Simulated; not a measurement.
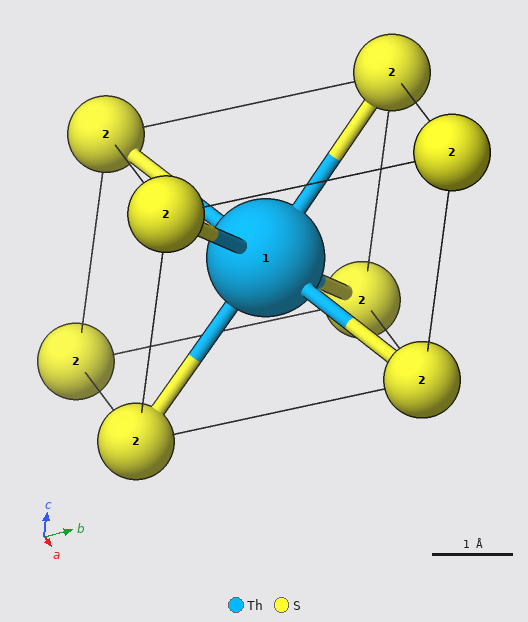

The structure as given in the input (ball-and-stick view of the cell of the calculation, seen slightly off an axis; atoms are numbered from 1 in the order of the input). Near neighbours in the crystal (not all of them lie inside the picture): Th has 6 S at 2.81 to 2.91 Å; S has 6 Th at 2.81 to 2.91 Å.

## Single-point calculation, with input and output: ThS

The run: single-point calculation of ThS (I4mm, 2 atoms in the cell). Method and program: DFT PBE, spin-orbit coupling, plane waves, PAW.

It belongs to a series of runs on one base structure; here: atom 2 (S) moved 0.05 A along y. Figures and captions count atoms from 1; the log counts them from 0 in places.

Input file
```yaml
crystal:
  lattice:
    - [0.0, 2.8567909651, 2.8567909651]
    - [2.8567909651, 0.0, 2.8567909651]
    - [2.8567909651, 2.8567909651, 0.0]
  atoms:
    - { symbol: Th, position: [0.5, 0.5, 0.5] }
    - { symbol: S, position: [0.0087510778, -0.0087510778, 0.0087510778] }
basis:
  ecutwfc: 420
  ecutrho_ratio: 4
kpoints:
  mp_grid: { grid: [10, 10, 10] }
hamiltonian:
  xc: pbe
scf:
  occupations: { method: gaussian, width: 0.05 }
output:
  forces: true
  stress: true
  eigenvalues: true
  populations: true
  hubbard: { sites: [{ species: Th, l: f }] }
  write_density: true
  write_potential: true
  elf: true
  volumetric_format: npy
magnetization:
  noncollinear: true
  spin_orbit: true
```

Launch command:
```bash
dft run input.yaml --threads 4 --pin off --max-ram 8192MiB --backend cpu --events-out ev --progress --plain --runs-dir out
```

Output
```
Th: projections on atomic orbitals take those of the free atom [Xe 4f14 5d10] 5f0 6s2 6p6 6d2 7s2, of charge +0.00 (hamiltonian.pseudopotentials.projection_atoms); the dataset's partial waves leave at most 4.1e-5 of an orbital's norm unspanned inside its sphere
Engine: dft, aarch64-unknown-linux-gnu
Pseudopotentials: kind: paw_fr
Pseudopotential: Th, paw_fr, valence charge 12, recommended cutoff 420 eV (normal), Th.paw#standard-fr
Pseudopotential: S, paw_fr, valence charge 6, recommended cutoff 420 eV (normal), S.paw#standard-fr
Functional definition: PBE
  parameter kappa = 0.804
  parameter beta = 0.06672455060314922
  exchange = pbe_x(kappa = kappa, mu = beta*pi^2/3)
  correlation = pbe_c(beta = beta)
non-collinear run that drives no moment, with spin-orbit: no starting moment large enough to seed its density (crystal.atoms[].spin), no starting occupations that ask for one, no magnetisation constraint and no magnetic field, so the semilocal B_xc is pinned to zero
Crystal: 2 atoms, lattice volume = 46.630 Å³
Basis set: ecut = 420 eV, 941 PW (Γ), exchange–correlation on 60×60×60 points (8 copies of the dense FFT grid, shifted against one another)
Bands: 26, of which v1, the nominal top of the filled ones, is band 18 counted from 1 (17 counted from 0)
Symmetry: 8 space group operations + 8 with time reversal
Magnetic group: BNS 107.228 (UNI 888), of the structure as read, at distance tolerance 3.6e-5 Å
k-points: 102 of 1000 (time reversal used)
Projection manifold: j_resolved (fully-relativistic pseudo-atomic orbitals)
Non-local potential: Th, projectors of the file, l = 0: 3, l = 1: 4, l = 2: 4, l = 3: 6
Non-local potential: S, projectors of the file, l = 0: 2, l = 1: 4, l = 2: 4
PAW form: soft (Blöchl's): semilocal exchange-correlation on the pseudo side does not see the compensation charge
PAW one-centre angular grid: Th, 590 points (default); XC on 64 Gauss nodes
PAW one-centre angular grid: S, 110 points (default); XC on 64 Gauss nodes
Initial density: superposition of atomic densities (chi_scale 0.1, normalization cell, long waves kept (reshape's long-wave potential 0.00 eV rms))
Initial wavefunctions: pseudopotential atomic-orbital guess
Functional: x = pbe(κ = 0.804, μ = 0.2195149727645171), c = pbe(β = 0.06672455060314922)
SCF iter   1: F=—  HF=-14212.737716 eV  |F-HF|=—  |Δ(HF+E_count)|=         —  Δρ=2.19e-2  dr2=2.18e-1  dr2_m=0.00e0 (ungated)  ethr=3.10e-3  |M|=0.00e0 ∫|m|=0.00e0 μB  |m|>n=0.0e0 m-floor=0.0e0 τ_xc=0.0e0  β_m=0.30  ⟨swp⟩=5.2  Hψ=15052  notcnv=0
preconditioner: auto → Kerker (q_TF=auto, 2.328 Å⁻¹)  [metal: Δε(μ)=0.076 eV  Ē_g=10.163 eV  σ=0.050 eV  W_gap=0.49  n_scr=14 (ndim 8)  ℏωp=20.3 eV  f_vac=0.000  D(μ)=1.52/eV (n_scr^D=14)]
spin=Noncollinear: Kerker preconditioning applied to the charge; magnetization (m_x, m_y, m_z) channels mix plain (no charge-response kernel on spin).
SCF iter   2: F=—  HF=-14212.706211 eV  |F-HF|=—  |Δ(HF+E_count)|=   3.15e-2  Δρ=1.51e-2  dr2=8.92e-2  dr2_m=0.00e0 (ungated)  ethr=1.21e-3  |M|=0.00e0 ∫|m|=0.00e0 μB  |m|>n=0.0e0 m-floor=0.0e0 τ_xc=0.0e0  β_m=0.59  ⟨swp⟩=2.1  Hψ=3938  notcnv=0  defer=314
SCF iter   3: F=—  HF=-14212.688264 eV  |F-HF|=—  |Δ(HF+E_count)|=   1.79e-2  Δρ=3.06e-3  dr2=2.28e-3  dr2_m=0.00e0 (ungated)  ethr=4.95e-4  |M|=0.00e0 ∫|m|=0.00e0 μB  |m|>n=0.0e0 m-floor=0.0e0 τ_xc=0.0e0  β_m=0.76  ⟨swp⟩=2.6  Hψ=4018  notcnv=0  defer=314
SCF iter   4: F=—  HF=-14212.688118 eV  |F-HF|=—  |Δ(HF+E_count)|=   1.45e-4  Δρ=4.61e-4  dr2=1.56e-4  dr2_m=0.00e0 (ungated)  ethr=1.27e-5  |M|=0.00e0 ∫|m|=0.00e0 μB  |m|>n=0.0e0 m-floor=0.0e0 τ_xc=0.0e0  β_m=0.88  ⟨swp⟩=3.0  Hψ=4312  notcnv=0  defer=314
SCF iter   5: F=—  HF=-14212.688105 eV  |F-HF|=—  |Δ(HF+E_count)|=   1.39e-5  Δρ=1.17e-4  dr2=7.11e-6  dr2_m=0.00e0 (ungated)  ethr=8.67e-7  |M|=0.00e0 ∫|m|=0.00e0 μB  |m|>n=0.0e0 m-floor=0.0e0 τ_xc=0.0e0  β_m=0.94  ⟨swp⟩=2.1  Hψ=3273  notcnv=0  defer=314
SCF iter   6: F=—  HF=-14212.688105 eV  |F-HF|=—  |Δ(HF+E_count)|=   1.85e-7  Δρ=2.71e-5  dr2=3.19e-7  dr2_m=0.00e0 (ungated)  ethr=3.95e-8  |M|=0.00e0 ∫|m|=0.00e0 μB  |m|>n=0.0e0 m-floor=0.0e0 τ_xc=0.0e0  β_m=0.97  ⟨swp⟩=2.9  Hψ=4500  notcnv=0  defer=314
SCF iter   7: F=-14212.688105 eV  HF=-14212.688105 eV  |F-HF|=7.53e-9  |Δ(HF+E_count)|=   1.01e-7  Δρ=6.51e-6  dr2=1.74e-8  dr2_m=0.00e0 (ungated)  ethr=5.56e-10  |M|=0.00e0 ∫|m|=0.00e0 μB  |m|>n=0.0e0 m-floor=0.0e0 τ_xc=0.0e0  ⟨swp⟩=16.1  Hψ=20016  notcnv=0
SCF 1 converged in 7 iterations: F = -14212.688105 eV  dr2 = 1.74e-8
  greatest PAW one-centre occupation: 0.977 electrons in one spin orbital (limit 2), on the Th atom at site 0 (counted from 0), in its partial waves of l = 0
SCF converged after 7 iterations
Magnetization: |M| = 0.0000 μB,  M = (+0.0000, +0.0000, +0.0000) μB
Absolute magnetization: 0.0000 μB (∫|m|)
  site 0: m = (+0.0000, +0.0000, +0.0000) μB, |m| = 0.0000 μB  (R = 1.16 Å)
  site 1: m = (+0.0000, +0.0000, +0.0000) μB, |m| = 0.0000 μB  (R = 1.16 Å)
Free energy (F): -14212.688105 eV
Harris-Foulkes:  -14212.688105 eV  (|F-HF|=7.53e-9)
Internal energy: -14212.686210 eV  (E = F + TS)
E sigma→0 (E₀):  -14212.687157 eV
Entropy (-TS):   -0.001895 eV (-0.948 meV/atom)
Fermi energy:    14.966548 eV
--- Per-component energies (eV) ---
  E_band       = 15.914745
  E_kinetic    = 338.925219
  E_local      = -395.479732  (includes V_loc(G=0)·N_el)
  E_nonlocal   = 185.180617
  E_hartree    = 103.784961
  E_xc         = -488.770944
  E_vxc        = -267.596977  (∫ρ·V_xc dr)
  E_paw        = -12718.753041  (= ΣΔE_a)
  E_vpaw       = -52.684273  (= ΣTr[D̂ρ^β])
  E_aug_tail   = 0.000002  (compensation charges beyond the density's cutoff)
  E_ewald      = -1237.573290
  E_smearing   = -0.001895  (= −TS)
  E_closure    = 0.000000  (closes the sum)
  Σ components = -14212.688105   (vs F -14212.688105, Δ=0.00e0)
--- Forces (eV/Å), atoms counted from 1 ---
  atom   1  Th     0.00000000     0.39934525     0.00000000
  atom   2  S     -0.00000000    -0.39934093     0.00000000
  max |Σ_I F_I| component: 4.32e-6 eV/Å
--- Stress (GPa, compression-positive) ---
       -0.084286      -0.000000       0.000000
       -0.000000       0.228057       0.000000
        0.000000       0.000000      -0.084286
  P = ⅓ Tr σ = 0.0198 GPa (0.198 kbar)
--- Band table (eV; the first three rows and the last of 102) ---
  k-point 0: bands = ["-24.8139", "-24.8139", "-8.4560", "-8.4560", "-0.8042", "-0.8042", "-0.7924", "-0.7924", "0.0196", "0.0196", "10.5283", "10.5283", "10.8536", "10.8536", "10.8549", "10.8549", "14.2702", "14.2702", "14.2743", "14.2743", "14.5494", "14.5494", "15.5460", "15.5460", "15.6314", "15.6314"]
  k-point 1: bands = ["-24.8081", "-24.8081", "-8.4809", "-8.4776", "-1.2370", "-1.1868", "-0.8042", "-0.8038", "0.4593", "0.5122", "10.2434", "10.2887", "10.5133", "10.5586", "10.6310", "10.6325", "14.1842", "14.1948", "14.4258", "14.4286", "14.6161", "14.6232", "15.8411", "15.8438", "15.9088", "15.9101"]
  k-point 2: bands = ["-24.7929", "-24.7929", "-8.5430", "-8.5378", "-1.7896", "-1.7434", "-0.8280", "-0.8278", "1.1675", "1.2193", "9.5164", "9.5308", "10.0398", "10.0561", "10.1394", "10.1395", "14.1482", "14.1600", "14.8352", "14.8379", "14.9663", "14.9740", "16.3321", "16.3341", "16.4348", "16.4381"]
  k-point 101: bands = ["-24.7339", "-24.7339", "-8.7228", "-8.7228", "-1.8655", "-1.8655", "-1.3270", "-1.3270", "0.2401", "0.2401", "10.2559", "10.2559", "11.2700", "11.2700", "11.4308", "11.4308", "12.0176", "12.0176", "16.4000", "16.4000", "16.4610", "16.4610", "16.9748", "16.9748", "17.0467", "17.0467"]
--- Löwdin populations: 2 sites ---
  site symbol       q [e]
     0     Th     11.9662
     1      S      5.9193
  spilling = 0.006366 (of n_electrons = 18.000000)
--- Occupation matrices: 1 shell (Löwdin-built; ε = 2.00e-2, provisional) ---
  Th0 f_5F: site group C4v (4mm)
  Th0 f_5F spinor Tr n = 0.7025  λ = 0.032 0.032 0.032 0.032 0.034 0.034 0.049 0.049 0.060 0.060 0.073 0.073 0.073 0.073  [14× z3 0.14 (T1u 0.43) E3/2(0.57)]
  Tr n, λ and their labels are of the run-group-symmetrised matrices; stabiliser: 16 of 16 elements of G0×{1,Θ} (closed), max defect 3.3e-16 at τ = 4.2e-3
```

File populations.tsv
```
# site	symbol	l	j	q
# orbitals = lowdin
# n_electrons = 18.000000
# spilling = 0.006366
# projection_atom_Th: [Xe 4f14 5d10] 5f0 6s2 6p6 6d2 7s2
0	Th	0_6S	0.5	1.947831
0	Th	0_7S	0.5	0.432228
0	Th	1_6P	0.5	1.992062
0	Th	1_6P	1.5	3.964094
0	Th	2_6D	1.5	1.247292
0	Th	2_6D	2.5	1.680194
0	Th	3_5F	2.5	0.336512
0	Th	3_5F	3.5	0.365944
1	S	0_3S	0.5	1.540519
1	S	1_3P	0.5	1.471546
1	S	1_3P	1.5	2.907192
```

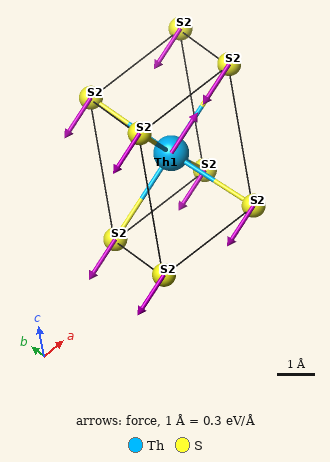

Forces on the atoms as pink arrows (ball-and-stick view of the cell of the calculation, seen slightly off an axis; atoms are numbered from 1 in the order of the input). The largest act on Th1 (0.40 eV/Å); S2 (0.40 eV/Å). The geometry is not a stationary point of this energy.

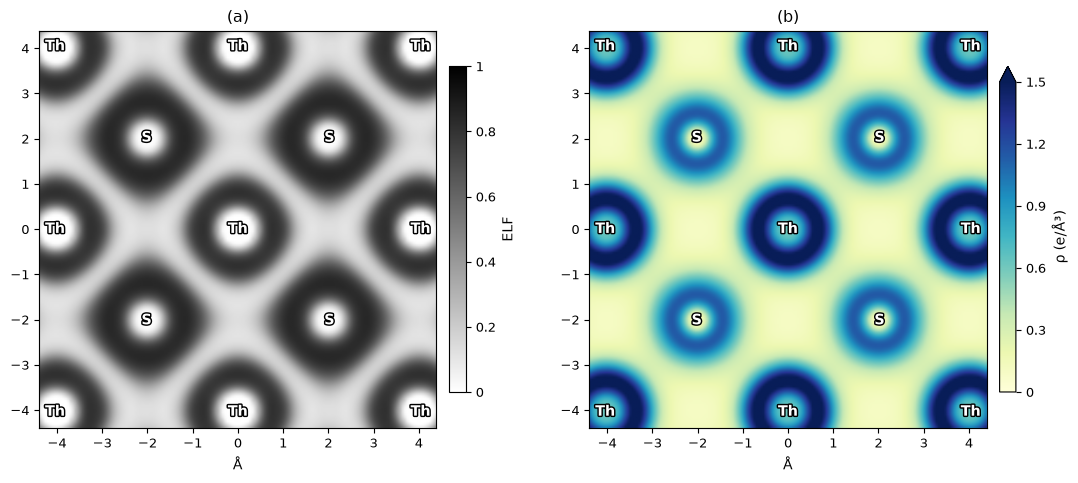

(a) ELF; (b) valence charge density (pseudo) on the (001) plane of the conventional cell. The section cuts through Th and S sites. Th–S (2.86 Å): the density is about 0.3 e/Å³ at the midpoint; the ELF peaks at about 0.85 in the valence shell of S, 0.8 Å from its nucleus, and drops to about 0.20 between the two atoms; no shared pair; the contact is polar. Away from the nuclei the density in this plane falls to 0.1 e/Å³ at its lowest. The strong features right at Th lie inside the PAW spheres (semicore, d or f shells) and say nothing about bonding. The plotted fields are those of the smooth pseudo-waves, so they aren't physical inside the PAW spheres.

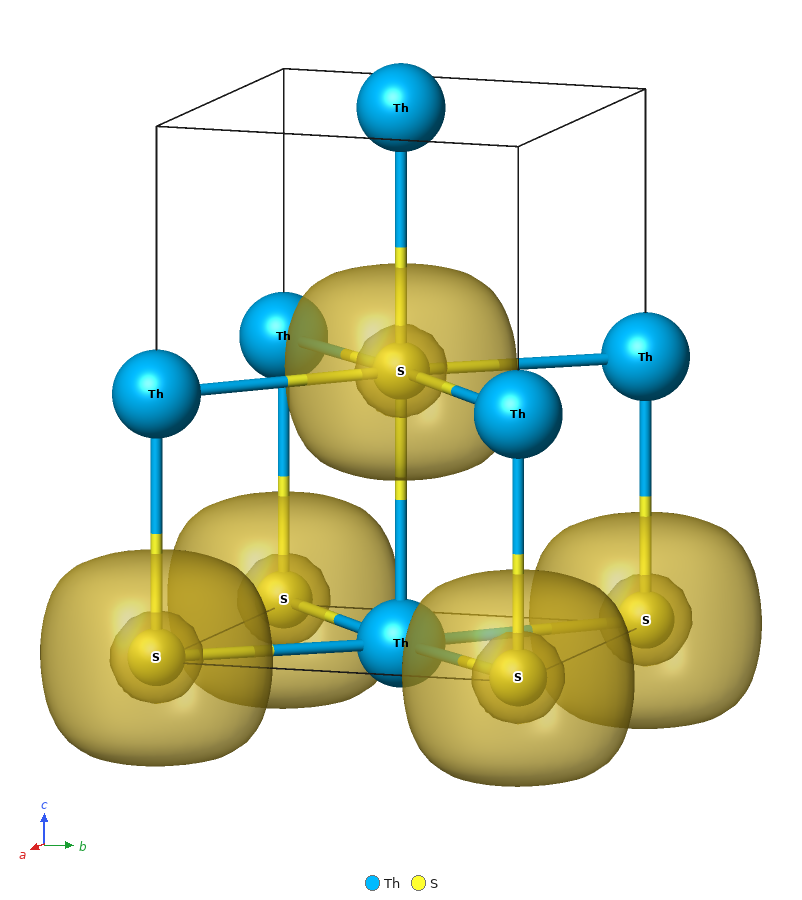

Isosurface of the ELF at 0.6 (yellow), seen slightly off an axis. Only the valence region is drawn (cores and ρ < 0.01 e/Å³ removed). Sticks mark near contacts. The outline is the cell set on symmetry axes. Along the contacts the grid gives the following. Th–S (2.81 Å): the ELF peaks at about 0.85 in the valence shell of S, 0.8 Å from its nucleus, and drops to about 0.20 between the two atoms; no shared pair; the contact is polar. Th–S (2.86 Å): the ELF peaks at about 0.85 in the valence shell of S, 0.8 Å from its nucleus, and drops to about 0.20 between the two atoms (a polar contact without a shared pair, in a metal).

Results in brief

| quantity | value |
| --- | --- |
| outcome | converged |
| space group (tolerance 0.01 Å) | I4mm (107) |
| electrons treated | 18 |
| free energy | −14212.6881 eV |
| Fermi energy | 14.967 eV |
| gap on the k-point mesh | none (metallic) |
| net moment of the cell | 0.00 μB |
| integrated absolute moment | 0.00 μB |
| pressure | 0.02 GPa |
| largest force (length of the vector) | 0.399 eV/Å |
| hardware | 4 threads of Arm Neoverse V2, 24 GiB of memory available, shared host |
| wall time | 8.9 s (CPU time 34 s) |
| peak memory | 0.69 GiB |
